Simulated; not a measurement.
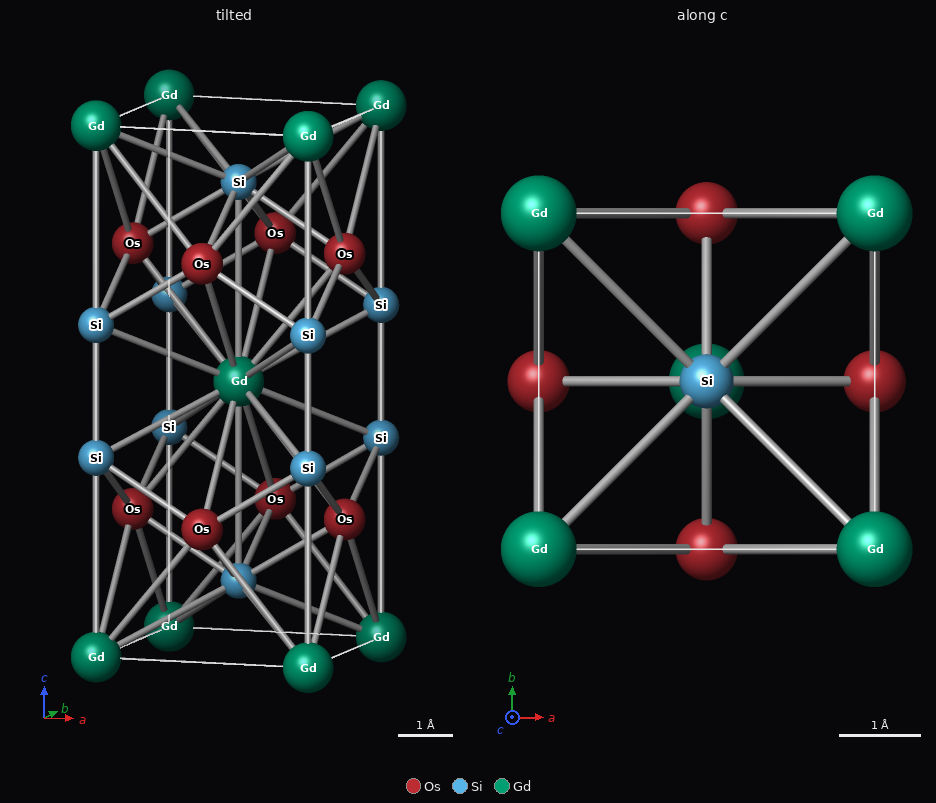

Shown here is a ball-and-stick view of the crystal, taken slightly off an axis and along the c axis. The edges of the conventional unit cell are marked. Cell: a = 4.19 Å, b = 4.19 Å, c = 10.04 Å, α = 90.00°, β = 90.00°, γ = 90.00°.

The geometry is that of a generated cell, made by putting these elements into a known structure type (the compound may or may not exist in this form), without relaxation. It was the input of a calculation with the program.

State composition, symmetry and coordination.

Chemical formula GdSi$_{2}$Os$_{2}$. The lattice is body-centred tetragonal and the space group I4/mmm (No. 139). This arrangement goes by the name ThCr₂Si₂ type. With Z = 2, the cell contains 2 Gd, 4 Si, 4 Os. Around each Si lie five Gd, four Os and one Si (about 3.2 to 3.8 Å to Gd, 2.4 Å to Os, 2.5 Å to Si). The Gd atoms are each bonded to ten Si and eight Os (about 3.2 to 3.8 Å to Si, 3.3 Å to Os). Some metal-metal contacts may not be counted. The bonds build a three-dimensional framework.

Level of theory and settings: DFT, PAW plane waves, r2SCAN, a cutoff energy of 500 eV, k-points about 0.33 Å⁻¹ apart, Fermi-Dirac smearing of 0.1 eV, collinear spins.

Which atoms carry magnetic moments in this run, and how do they order?

The state reached is antiferromagnetic. Sizes: Gd 7.1 μB; net moment 0.0 μB in the run's cell of 10 atoms.

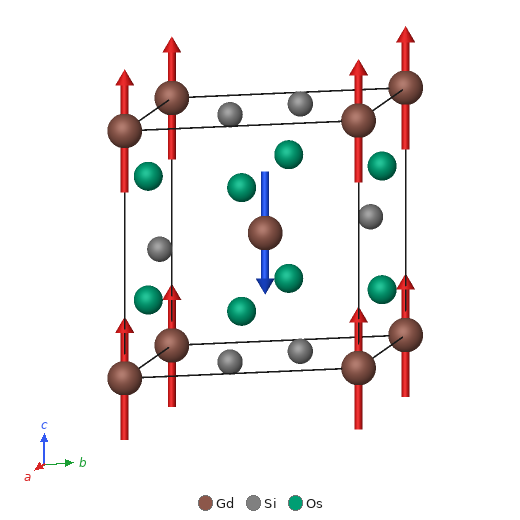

Site moments above 0.25 μB as arrows, small induced ones on non-metal atoms left out (red along the largest or up, blue against, purple across). The run's cell of 10 atoms is drawn in a reduced setting, so axes and origin can differ from the first picture.

Is it conducting or gapped at this level?

No gap: in this calculation bands cross the Fermi level.

How are the electrons shared out in a Bader analysis?

Gd +1.69 e; Si +0.36 e; Os -1.21 e.

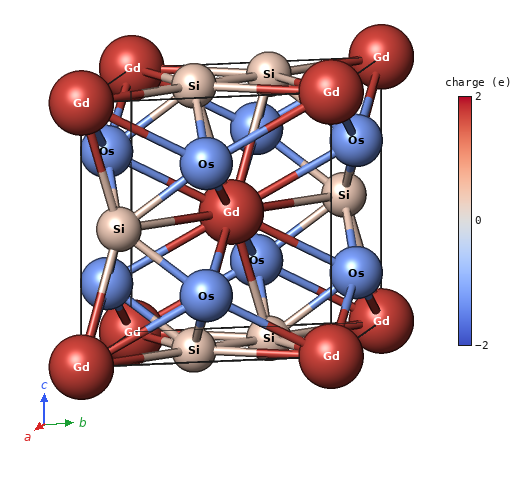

The atoms coloured by those charges. The run's cell of 10 atoms is drawn in a reduced setting, so axes and origin can differ from the first picture.

Is the structure in equilibrium?

No. The largest force is 1.10 eV/Å, on Si. The pressure is -9.4 GPa, so the cell would contract.

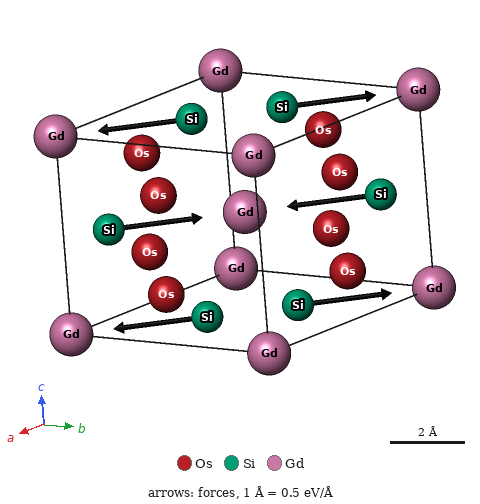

The forces as arrows. The run's cell of 10 atoms is drawn in a reduced setting, so axes and origin can differ from the first picture.

The run behind this (10 atoms in its input) took 4.1 min (wall time) on 2 threads (processor not recorded). The program was a development build.
